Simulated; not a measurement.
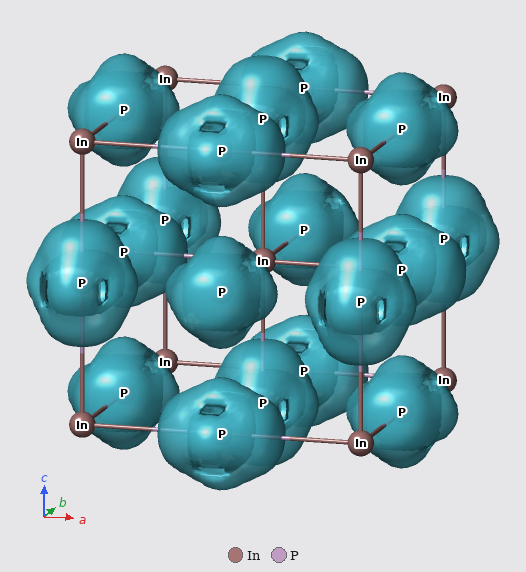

Figure 1: InP3. Isosurface of the electron localisation function at 0.75 (cyan), seen slightly off an axis. Only the valence region is drawn (cores and ρ < 0.01 e/Å³ removed). Sticks mark near contacts.

Space group Im-3m; a structure generated by program, which may or may not match a known phase.

The calculation used DFT PBE, scalar-relativistic, plane waves, PAW.

```yaml
crystal:
  lattice:
    - [5.28529, 0.00000, 0.00000]
    - [0.00000, 5.28529, 0.00000]
    - [0.00000, 0.00000, 5.28529]
  atoms:
    - { symbol: In, position: [0.00000, 0.00000, 0.00000] }
    - { symbol: In, position: [0.50000, 0.50000, 0.50000] }
    - { symbol: P, position: [0.50000, 0.00000, 0.00000] }
    - { symbol: P, position: [0.00000, 0.50000, 0.50000] }
    - { symbol: P, position: [0.00000, 0.50000, 0.00000] }
    - { symbol: P, position: [0.50000, 0.00000, 0.50000] }
    - { symbol: P, position: [0.00000, 0.00000, 0.50000] }
    - { symbol: P, position: [0.50000, 0.50000, 0.00000] }
```

**Where are the electrons localised?**

At this value the surface marks out six regions wrapped around P (the valence shell of each), counted in one cell of 8 atoms. Regions shared between cells count once.

Values along some short contacts:
In–P (2.64 Å): the ELF peaks at about 0.90 in the valence shell of P, 0.8 Å from its nucleus, and is about 0.50 at the midpoint.

Timing: the PBE cell relaxation behind this (4 atoms in its input) needed 19 s (wall time) on one thread of Arm Neoverse V1, with a peak memory of 0.39 GiB. The command was `dft run input.yaml --threads 1 --pin off --max-ram 2048MiB --backend cpu --events-out ev --progress --plain --runs-dir out`. The host was shared, so the time is rough. The program was a development build.
